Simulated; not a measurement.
```cif
data_structure
_symmetry_space_group_name_H-M 'P 1'
_symmetry_Int_Tables_number 1
_cell_length_a 5.4351
_cell_length_b 5.4349
_cell_length_c 16.9246
_cell_angle_alpha 90.001
_cell_angle_beta 90.000
_cell_angle_gamma 120.000
_cell_volume 432.96
loop_
_atom_site_label
_atom_site_type_symbol
_atom_site_fract_x
_atom_site_fract_y
_atom_site_fract_z
_atom_site_occupancy
K1 K 0.33333 0.66667 0.80463 1
K2 K 0.66667 0.33333 0.47129 1
K3 K 0.00000 0.00000 0.13796 1
K4 K 0.99999 0.99999 0.86203 1
K5 K 0.33332 0.66666 0.52870 1
K6 K 0.66666 0.33333 0.19537 1
Mg1 Mg 0.66666 0.33333 0.99532 1
Mg2 Mg 0.00000 0.00000 0.66199 1
Mg3 Mg 0.33333 0.66667 0.32865 1
Mg4 Mg 0.66666 0.33333 0.67134 1
Mg5 Mg 0.99999 0.99999 0.33801 1
Mg6 Mg 0.33332 0.66666 0.00467 1
F1 F 0.59005 0.99234 0.93297 1
F2 F 0.92339 0.65900 0.59964 1
F3 F 0.25672 0.32567 0.26630 1
F4 F 0.26437 0.92339 0.40036 1
F5 F 0.93104 0.25673 0.73369 1
F6 F 0.59770 0.59006 0.06702 1
F7 F 0.32567 0.06896 0.73369 1
F8 F 0.65901 0.73563 0.40036 1
F9 F 0.99234 0.40229 0.06702 1
F10 F 0.00765 0.59770 0.93297 1
F11 F 0.34098 0.26437 0.59964 1
F12 F 0.67432 0.93103 0.26630 1
F13 F 0.40228 0.40993 0.93297 1
F14 F 0.06895 0.74327 0.26630 1
F15 F 0.73562 0.07660 0.59964 1
F16 F 0.74327 0.67432 0.73369 1
F17 F 0.07660 0.34099 0.40036 1
F18 F 0.40993 0.00766 0.06702 1
```

Space group R-3 (the run itself found P-1); a cell that goes back to a database of computed crystals (as listed there, or changed since), not necessarily the ambient phase; started from the CoNiO3-2 prototype, which need not be the ambient phase.

These are results of DFT, r2SCAN+rVV10, plane waves, PAW, not measurements.

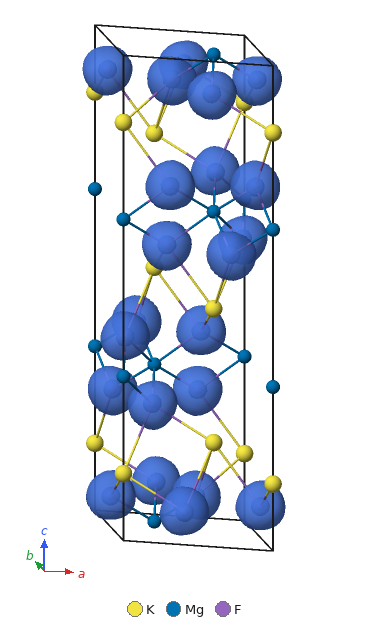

KMgF$_{3}$. Isosurface of the electron localisation function at 0.7 (blue), seen slightly off an axis. Only the valence region is drawn (cores and ρ < 0.01 e/Å³ removed). Sticks mark near contacts.

**What do the ELF domains correspond to?**

The surface consists of 18 regions wrapped around F (the valence shell of each), counted in one cell of 30 atoms. Regions shared between cells count once. Along the contacts the grid gives the following. Mg–F (1.99 Å): the ELF peaks at about 0.80 in the valence shell of F, 0.6 Å from its nucleus, and is about 0.25 at the midpoint: a largely ionic contact. K–F (2.51 Å): the ELF is about 0.05 at the midpoint; a closed-shell, largely ionic contact.

The r2SCAN+rVV10 single point behind this (10 atoms in its input) took 81 s (wall time) on 4 threads of Arm Neoverse V1, with a peak memory of 1.9 GiB. The command was `dft run input.yaml --threads 4 --pin off --max-ram 4608MiB --backend cpu --events-out ev --progress --plain --runs-dir out`. The host was shared, so the time is rough. The program was a development build.
